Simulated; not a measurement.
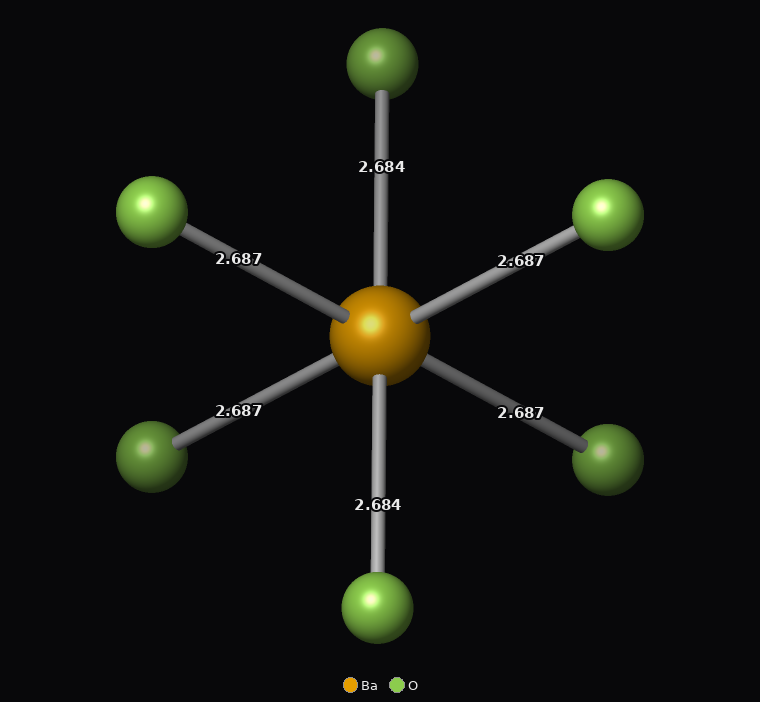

The surroundings of site Ba1 (at 0.500, 0.500, 0.500) in BaSrO2 (P4/mmm, No. 123), with bond lengths in Å.

The cell is taken from coordinates from a relaxation with DFT, r2SCAN, plane waves, PAW; the starting structure was generated, so it need not be a known form of this composition.

```xyz
4
Lattice="3.7996 0.0000 0.0000 0.0000 3.7996 0.0000 0.0000 0.0000 5.3685" Properties=species:S:1:pos:R:3 pbc="T T T"
Sr    0.0000    0.0000    0.0000
O     0.0000    0.0000    2.6842
Ba    1.8998    1.8998    2.6842
O     1.8998    1.8998    0.0000
```

Bond valence s = exp((R0 − d)/b), R0 fitted to published crystal structures with b = 0.37 Å; R0 in Å: Ba2+–O 2.279.

> Calculate the bond-valence sum of Ba1 from the bonds drawn.

2 × 0.335 + 4 × 0.332 = 2.00 v.u., against a formal valence of 2: a close match.

Further R0 (Å): Sr2+–O 2.105.

> And over the whole structure?

```tsv
site	x, y, z	formal valence	bond-valence sum	difference
Sr1	0.000, 0.000, 0.000	+2	1.26	-0.74
O1	0.000, 0.000, 0.500	−2	1.76	-0.24
Ba1	0.500, 0.500, 0.500	+2	2.01	0.01
O2	0.500, 0.500, 0.000	−2	1.51	-0.49
```

These sums include all anions within 5 Å. The global instability index (root mean square of the differences over all atoms) is 0.46 v.u.: above 0.2, which by the usual rule of thumb marks a strained structure, or a parameter that doesn't suit the bond.

The r2SCAN relaxation behind this (4 atoms in its input) took 19 s on 2 threads of Arm Neoverse V2. Command: `dft run input.yaml --threads 2 --pin off --max-ram 2211MiB --backend cpu --events-out ev --progress --plain --runs-dir out`. The host was shared with other jobs. The program was a development build.
